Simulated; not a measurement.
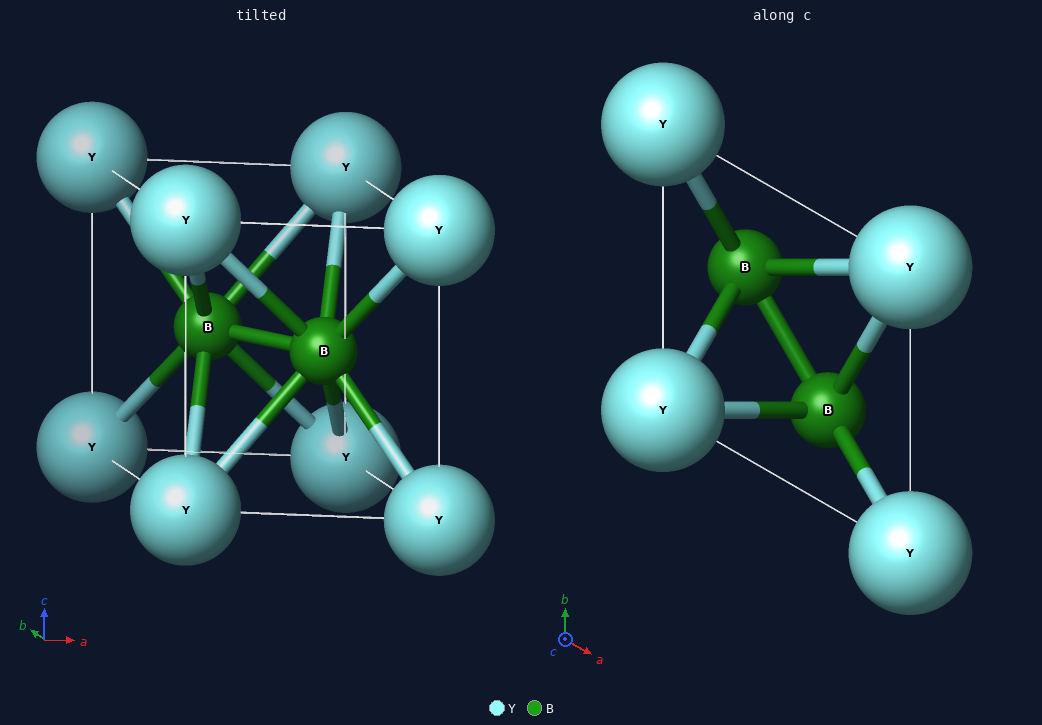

View slightly off an axis and along the c axis, drawn as a ball-and-stick model. The edges of the conventional unit cell are marked.

YB$_{2}$, AlB₂ type, space group P6/mmm (No. 191), a = 3.296 Å, b = 3.296 Å, c = 3.858 Å, α = 90.00°, β = 90.00°, γ = 120.00°. Its origin is a structure type known for this compound. Earlier steps of the study, as a rule a relaxation of our own, may have changed the cell and positions, so they can lie some per cent off the listed ones. It was run through an electronic-structure code as a DFT input.

This one geometry was computed with an electronic-structure code (DFT, plane waves, PAW) at four levels of theory: PBEsol, PBE with spin-orbit coupling, LDA and r2SCAN.

Question: Which level gives the highest pressure at this volume, and what does that say about its equilibrium volume?

Answer: Highest: r2SCAN (0.7 GPa), which points to the largest equilibrium volume. Lowest, with the smallest volume: LDA (-7.5 GPa). Levels within 0.5 GPa of each other can't be told apart.

Question: How does the band gap change with the level of theory?

Answer: All levels give a metal.

Question: Collect the results in a table.

Answer:
| level | cutoff (eV) | k-mesh of the run's cell | gap (eV) | pressure (GPa) |
| --- | --- | --- | --- | --- |
| PBEsol | 420 | 12×12×10 | metal | -3.7 |
| PBE with spin-orbit coupling | 420 | 12×12×10 | metal | 0.0 |
| LDA | 420 | 12×12×10 | metal | -7.5 |
| r2SCAN | 500 | 12×12×10 | metal | 0.7 |

Gaps are taken on the k-mesh or band path of each run.

Wall time of the runs with 3 atoms in the input: PBEsol single point, 2.2 s; LDA single point, 2.4 s; r2SCAN single point, 6.1 s; PBE single point with spin-orbit coupling, 16 s. They ran on 2 threads of Arm Neoverse V1. Launch command: `dft run input.yaml --threads 2 --pin off --max-ram 2662MiB --backend cpu --events-out ev --progress --plain --runs-dir out`. Each time covers all that its run computed. The hosts were shared, and the program was a development build.
